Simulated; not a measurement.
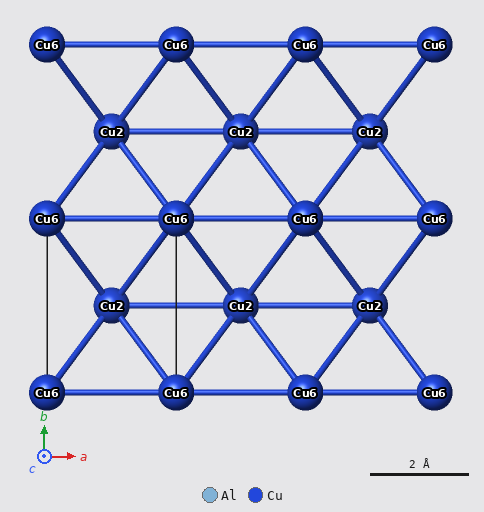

Starting structure of a crystal of AlCu5 (a generated structure, set up in Pmmm). Style: ball-and-stick. Shown: the cell of the calculation, repeated 3 × 2 × 1 with one cell outlined, along the c axis.

These are results of DFT PBE, scalar-relativistic, plane waves, PAW, not measurements.

Input
```yaml
crystal:
  lattice:
    - [2.6548894431, 0.0, 0.0]
    - [0.0, 3.5763012524, 0.0]
    - [0.0, 0.0, 7.8354949092]
  atoms:
    - { symbol: Al, position: [0.5, 0.5, 0.5] }
    - { symbol: Cu, position: [0.5, 0.5, 0.8363362798] }
    - { symbol: Cu, position: [0.0, 0.0, 0.6704430126] }
    - { symbol: Cu, position: [0.0, 0.0, 0.3295569874] }
    - { symbol: Cu, position: [0.5, 0.5, 0.1636637202] }
    - { symbol: Cu, position: [0.0, 0.0, 0.0] }
basis:
  ecutwfc: 420
kpoints:
  mp_grid: { grid: [16, 12, 6] }
hamiltonian:
  xc: pbe
scf:
  occupations: { method: fermi_dirac, width: 0.15 }
output:
  forces: true
  stress: true
  eigenvalues: true
relax:
  adjacent_minimum: "off"
  f_tol: 0.001
  max_steps: 60
  cell: { stress_tol: 0.01 }
```

Launched with:
```bash
dft run input.yaml --threads 4 --pin off --max-ram 8192MiB --backend cpu --events-out ev --progress --plain --runs-dir out
```

> Where does the relaxation end?

No atom moves by more than 0.005 Å relative to the cell. The drawn cell changes at constant volume: a 2.655 → 2.671 Å (+0.6 %), b 3.576 → 3.551 Å (−0.7 %), c 7.835 → 7.849 Å (+0.2 %). Some distances before and after: Cu2–Cu2 2.655 → 2.671 Å, Al1–Al1 2.655 → 2.671 Å, Cu3–Cu6 2.582 → 2.588 Å, Cu2–Cu5 2.565 → 2.570 Å. The space group stays Pmmm (No. 47). The energy falls by 0.2 meV per atom in 4 accepted moves (6 points after the start). Largest force component: 0.014 eV/Å at the start, 0.0001 eV/Å at the end. Pressure: 0.07 GPa at the start and 0.00 GPa at the end. The line search rejected the trial step at point 3 of the run, counted from 0. At 1 point the geometry stayed and the basis and grid were re-selected for the new cell (energy shift of less than 0.05 meV per atom at most each time).

History of the run:

```tsv
step	E − E(0), meV/atom	largest force component, eV/Å	pressure, GPa	volume, Å³/atom	note
0	0.00	0.0135	0.07	12.399	
1	-0.06	0.0075	0.02	12.404	
2	-0.15	0.0061	0.10	12.396	
3	-0.13	0.0145	-0.16	12.420	rejected
4	-0.15	0.0040	0.02	12.403	
5	-0.15	0.0001	0.00	12.405	
6	-0.15	0.0001	0.00	12.405	same geometry, new basis
```

Final geometry:

```
CELL_PARAMETERS angstrom
2.67084 0.00000 0.00000
0.00000 3.55053 0.00000
0.00000 0.00000 7.84865
ATOMIC_POSITIONS crystal
Al 0.50000 0.50000 0.50000
Cu 0.50000 0.50000 0.83629
Cu 0.00000 0.00000 0.67027
Cu 0.00000 0.00000 0.32973
Cu 0.50000 0.50000 0.16371
Cu 0.00000 0.00000 0.00000
```

Time and hardware: the PBE cell relaxation behind this (6 atoms in its input) needed 2.9 min of wall time on 4 threads of Intel Xeon Platinum 8259CL (Skylake/Cascade Lake), with a peak memory of 1.1 GiB. The host was shared with other jobs. The program was a development build.
